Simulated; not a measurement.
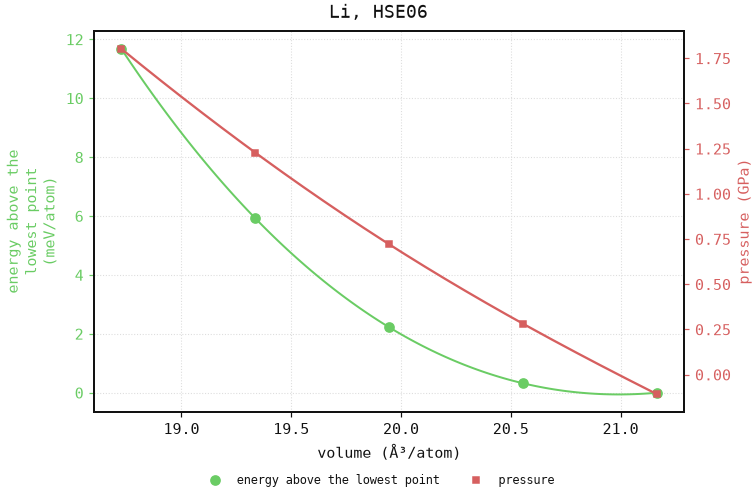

The figure shows the energy above the lowest point and pressure against volume for Li, space group Im-3m (No. 229) (one of a set of cubic test structures, which need not be the stable phase).

How it was computed, with a development build: equation of state of a cubic crystal from periodic Kohn-Sham density functional theory without spin, third-order Birch-Murnaghan fit to the free energies; pressure corrected for the finite basis. Level: HSE06.

structure type bcc; atoms in cell 1; space group number 229; lattice centring body-centred primitive; k mesh 6×6×6; occupation method Fermi–Dirac; occupation width 0.1 eV; wave cutoff 420 eV; datasets soft-1 PAW; density tolerance 1e-10 eV; bands 6; density cutoff ratio 4; search for lower states default; exchange singularity Wigner-Seitz.

Question: What equilibrium volume and bulk modulus follow from the curve?

Answer: A third-order Birch–Murnaghan fit gives V0 = 20.99 Å³/atom, B0 = 13 GPa and B′ = 3.4.

Question: How does the pressure vary with volume?

Answer: It falls from 1.803 GPa at volume 18.73 Å³/atom to −0.110 GPa at 21.17 Å³/atom, and changes sign near 21.00 Å³/atom.

Limits of the calculation: coarse k-mesh, values are not converged in k.
